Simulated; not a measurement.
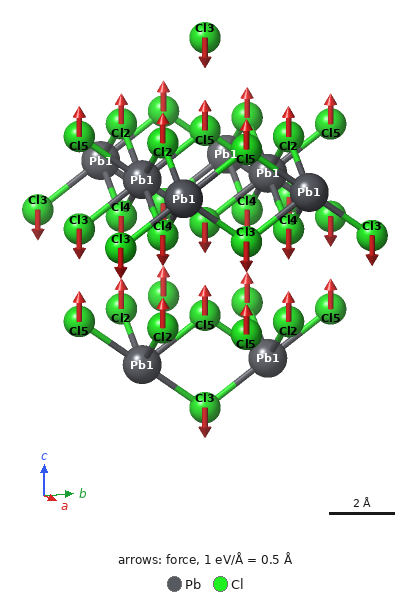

Starting geometry of a crystal of PbCl4 (a generated structure, set up in P4/mmm) (coarse preliminary run) with the computed forces as red arrows. The picture is a ball-and-stick view of the atoms within 5.8 Å of the atom that moves most (axes of the cell of the calculation), seen slightly off an axis.

Computed with DFT PBE, scalar-relativistic, plane waves, PAW.

Input
```yaml
crystal:
  lattice:
    - [4.08343836, 0.0, 0.0]
    - [0.0, 4.08343836, 0.0]
    - [0.0, 0.0, 5.77485391]
  atoms:
    - { symbol: Pb, position: [0.0, 0.0, 0.0] }
    - { symbol: Cl, position: [0.5, 0.0, 0.25] }
    - { symbol: Cl, position: [0.0, 0.5, 0.75] }
    - { symbol: Cl, position: [0.5, 0.0, 0.75] }
    - { symbol: Cl, position: [0.0, 0.5, 0.25] }
basis:
  ecutwfc: 420
kpoints:
  mp_grid: { grid: [4, 4, 4] }
hamiltonian:
  xc: pbe
scf:
  occupations: { method: gaussian, width: 0.1 }
  lower_state_search: "off"
output:
  forces: true
  stress: true
  eigenvalues: true
relax:
  adjacent_minimum: "off"
  f_tol: 0.04
  max_steps: 70
  cell: { stress_tol: 0.4 }
```

Launched with:
```bash
dft run input.yaml --threads 1 --pin off --max-ram 2048MiB --backend cpu --events-out ev --progress --plain --runs-dir out
```

Question: Is this structure relaxed? If not, where do the atoms go?

Answer: It isn't relaxed: the largest force vector, on Cl atoms, is 1.92 eV/Å. Measured relative to the changing cell, the final displacements run against the starting forces (cosine between the two patterns −1.00). The largest moves relative to the cell, 0.079 Å, are those of Cl2, Cl3, Cl4 and Cl5. Cl3 goes along +c. Pb stays in place. The drawn cell changes as follows: a = b 4.083 → 4.555 Å (+11.5 %), c 5.775 → 7.586 Å (+31.4 %); the volume changes by +63.5 %. Near-neighbour distances that change, for instance: Pb1–Cl2 2.501 → 2.914 Å. Bond angles that change, for instance: Pb1–Cl4–Pb1 109.5° → 102.8°. The space group stays P4/mmm (No. 123). The energy falls by 3.592 eV per cell of the calculation in 10 accepted moves (13 points after the start). The largest force component goes from 1.9 to 0.0042 eV/Å. The pressure goes from 34.77 to 0.06 GPa. The line search rejected the trial step at point 11 of the run, counted from 0. The SCF was repeated twice at an unchanged geometry on a basis and grid sized afresh for the cell, which shifted the energy by 42.5 meV per cell of the calculation at most. The run took 56 s on 1 thread of Arm Neoverse V1 (shared host), peak memory 0.39 GiB.

Limits of the set-up: the k-point mesh is coarse for a cell with partly filled bands.
